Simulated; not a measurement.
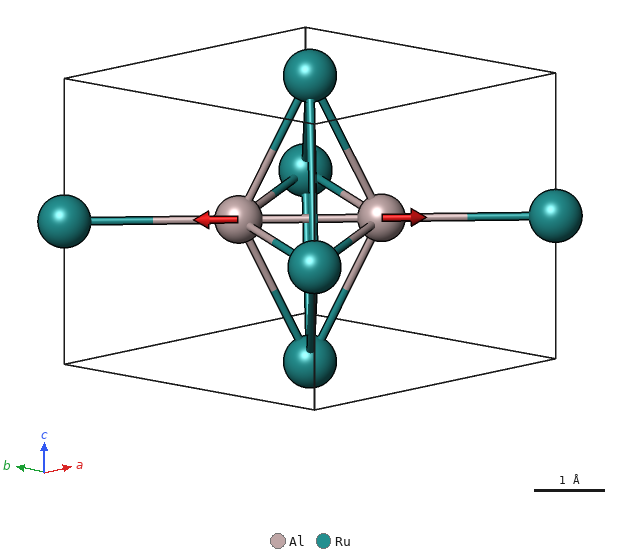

This is a relaxation of crystalline AlRu (a generated structure, set up in Cmmm) (coarse preliminary run). The starting structure is drawn; red arrows show the displacements (the part carried along by the change of the cell is left out), at their true length.

Style: ball-and-stick. Shown: the cell of the calculation, from a free direction.

All numbers below come from DFT PBE, scalar-relativistic, plane waves, PAW. (plane-wave cutoff 420 eV; k-point mesh 6 × 6 × 4; occupations gaussian; smearing width 0.1 eV; no spin polarisation; cell and atoms relaxed; force threshold 0.04 eV/Å; at most 70 steps)

Which element moves most?

Answer. Aluminium: up to 0.67 Å, against 0.00 Å for ruthenium.

What happened in the run?

Answer. The largest moves relative to the cell, 0.67 Å, are those of Al atoms. Ru stays in place. Cell: a = b 4.089 → 5.214 Å (+27.5 %), c 4.420 → 2.771 Å (−37.3 %), γ 121.1° → 123.3°. Volume −0.5 %. Some distances before and after: Al–Al 2.071 → 4.010 Å, Ru–Ru 4.420 → 2.771 Å, Al–Al 4.420 → 2.771 Å, Al–Ru 2.261 → 3.185 Å. Near contacts open: Al–Al (2.07 → 4.01 Å), Al–Ru (2.26 → 3.18 Å). Bond angles that change, for instance: Ru–Al–Ru 129.8° → 69.3°, Al–Al–Al 106.9° → 153.7°, Ru–Ru–Ru 95.4° → 58.5°. The space group stays Cmmm (No. 65). After 16 accepted moves (19 points after the start) the energy has fallen by 3.613 eV per cell of the calculation. The largest force component goes from 7.2 to 0.0026 eV/Å. Pressure: 30.33 GPa at the start and −0.05 GPa at the end. The SCF was repeated 3 times at an unchanged geometry on a basis and grid sized afresh for the cell, which shifted the energy by 61.6 meV per cell of the calculation at most. Cost: 71 s on 1 thread of Intel(R) Xeon(R) Platinum 8259CL CPU @ 2.50GHz (Skylake/Cascade Lake) (shared host), peak memory 0.42 GiB.
